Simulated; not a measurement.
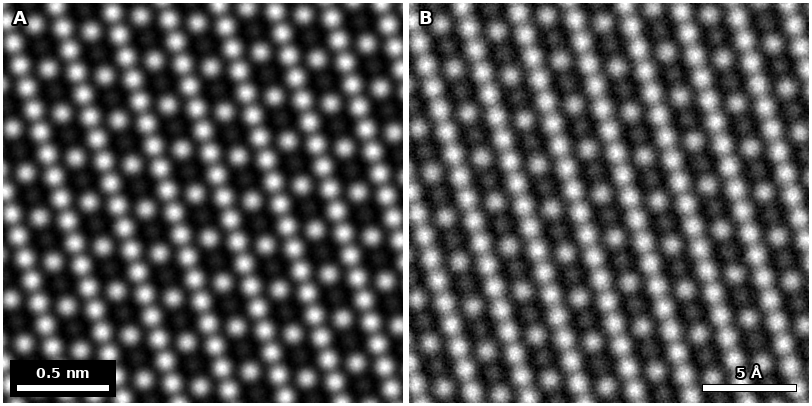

Two simulated images of the same area of AlGaAs₂ (I-42d, No. 122) along [210], with a probe of 0.84 Å. One is incoherent Z contrast (Z^1.7 per atom), the other the projected potential of neutral atoms blurred by the probe (iDPC-like, thin sample). Brightness is counted from the darkest point of the image. Shot noise was added. Model: the geometry relaxed with DFT, PBEsol, plane waves, PAW.

**Which panel is which, and how can one tell?**

A is the Z-contrast image and B the potential image. The columns of 1 Al per repeat reach about 13 % of the brightest peak (1 As) in A but about 26 % in B, mainly since the potential grows much more slowly with atomic number.

Time and hardware: the PBEsol relaxation behind this (8 atoms in its input) took 28 s of wall time on 2 threads of AMD EPYC 7R13 (Zen 3), with a peak memory of 0.75 GiB. The host was shared, and the program was a development build.
